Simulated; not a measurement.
System: Te, space group Fd-3m (No. 227) (one of a set of cubic test structures, which need not be the stable phase).

Input of one of the runs behind the figure:
```
crystal:
  lattice:
    - [0.0, 3.569652000078, 3.569652000078]
    - [3.569652000078, 0.0, 3.569652000078]
    - [3.569652000078, 3.569652000078, 0.0]
  atoms:
    - { symbol: Te, position: [0, 0, 0] }
    - { symbol: Te, position: [0.25, 0.25, 0.25] }
kpoints:
  mp_grid: { grid: [8, 8, 8] }
hamiltonian:
  xc: r2scan
  pseudopotentials:
    kind: all_electron
    relativity: scalar
    datasets: crystal
    dataset_attempts: all
    nuclear_model: point
scf:
  occupations: { method: fermi_dirac, width: 0.1 }
  convergence: { dr2_threshold: "1e-9 eV" }
  max_iter: 300
output:
  forces: true
  stress: true
```

Run as:
```bash
dft run input.yaml --threads 1
```

How it was computed, with a development build: equation of state of a cubic crystal from periodic Kohn-Sham density functional theory without spin, third-order Birch-Murnaghan fit to the free energies; pressure corrected for the finite basis. Level: r2SCAN.

structure type diamond; atoms in cell 2; space group number 227; lattice centring face-centred primitive; k mesh 8×8×8; occupation method Fermi–Dirac; occupation width 0.1 eV; wave cutoff 220 eV; datasets all-electron datasets; density tolerance 1e−09 eV; bands 20; density cutoff ratio 7; nucleus point; search for lower states default.

What does the calculation give for the energy above the lowest point and pressure against volume? The volume takes the values 42.70, 44.09, 45.49, 46.88, 48.27 Å³/atom.

A third-order Birch–Murnaghan fit gives V0 = 45.62 Å³/atom, B0 = 28.3 GPa and B′ = 4.3. The energy above the lowest point is 18.5 meV/atom at volume 42.70 Å³/atom and 12.3 meV/atom at 48.27 Å³/atom; the lowest computed point is at volume 45.49 Å³/atom (0.0 meV/atom), and no other minimum shows among the points. The pressure falls from 2.161 GPa at volume 42.70 Å³/atom to −1.416 GPa at 48.27 Å³/atom, and changes sign near 45.6 Å³/atom.

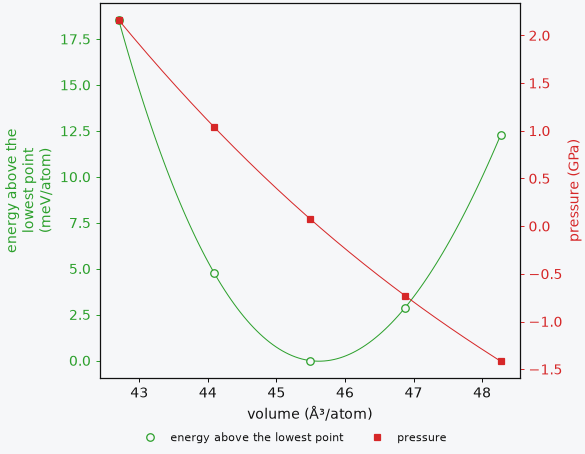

Keep in mind: cubic model structure, not the ambient form; modest k-mesh, values are not fully converged in k.
